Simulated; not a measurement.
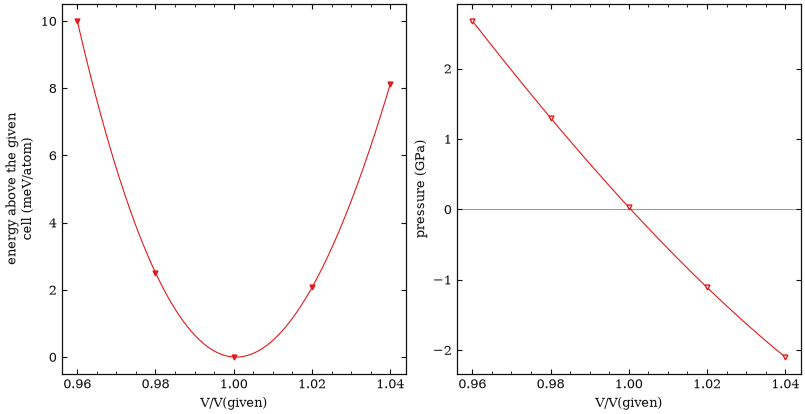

How it was computed, with an electronic-structure code: plane-wave density functional theory, PAW datasets, Gaussian smearing 0.05 eV: equation of state, the given zero-pressure cell scaled in volume with shape and atoms relaxed (as far as symmetry leaves them free). Level: revPBE with D3(BJ), no spin polarisation. The state reached is without moments.

```csv
setting,value
exact exchange fraction,0
fraction rule,fixed
exchange screening,0 1/Å
wave cutoff,420 eV
k mesh,6×6×4
```

Structure:
```
La Te
1.0
     4.48395    0.00000    0.00000
     0.00000    4.48395    0.00000
     0.00000    0.00000    9.06088
La Te
2 4
Cartesian
  2.2420 0.0000 2.4805
  0.0000 2.2420 6.5803
  2.2420 0.0000 5.7560
  0.0000 2.2420 3.3049
  0.0000 0.0000 0.0000
  2.2420 2.2420 0.0000
```

**Figure.** Energy above the given cell and pressure against V/V(given) for LaTe₂, space group P4/nmm (No. 129) (cell built by us, not taken from a database).

V(given) is 30.36 Å³/atom.

The energy above the given cell is 10.01 meV/atom at V/V(given) 0.96 and 8.12 meV/atom at 1.04; the lowest computed point is at V/V(given) 1.00 (0.00 meV/atom). The pressure falls from 2.68 GPa at V/V(given) 0.96 to −2.10 GPa at 1.04, and changes sign near 1.00. The bulk modulus is 59.3 GPa. The bulk modulus pressure slope is 4.51. The gap on the k mesh is 0 eV.

Caveats: no spin-orbit coupling, which matters for these elements.

One of the inputs:
```
crystal:
  lattice:
    - [4.4812306601, 0.0, 0.0]
    - [0.0, 4.4812306601, 0.0]
    - [0.0, 0.0, 9.0718923367]
  atoms:
    - { symbol: La, position: [0.5, 0.0, 0.273485548] }
    - { symbol: La, position: [0.0, 0.5, 0.726514452] }
    - { symbol: Te, position: [0.5, 0.0, 0.6348199733] }
    - { symbol: Te, position: [0.0, 0.5, 0.3651800267] }
    - { symbol: Te, position: [0.0, 0.0, 0.0] }
    - { symbol: Te, position: [0.5, 0.5, 0.0] }
basis:
  ecutwfc: 420
  ecutrho_ratio: 4
kpoints:
  mp_grid: { grid: [6, 6, 4] }
hamiltonian:
  xc: revpbe
  dispersion: d3bj
scf:
  occupations: { method: gaussian, width: 0.05 }
output:
  forces: true
  stress: true
  eigenvalues: true
relax:
  f_tol: 0.01
  max_steps: 40
  cell: { stress_tol: 0.1, fix: [volume] }
```

Command:
```bash
dft run input.yaml --threads 8 --pin off --max-ram 12288MiB --backend cpu --events-out ev --progress --plain --runs-dir out
```

Run times: 5 of the runs behind this (inputs of 6 atoms) took 8 to 15 s of wall time each (median 15 s), on 8 threads of Arm Neoverse V1. The hosts were shared with other jobs. The program was a development build.
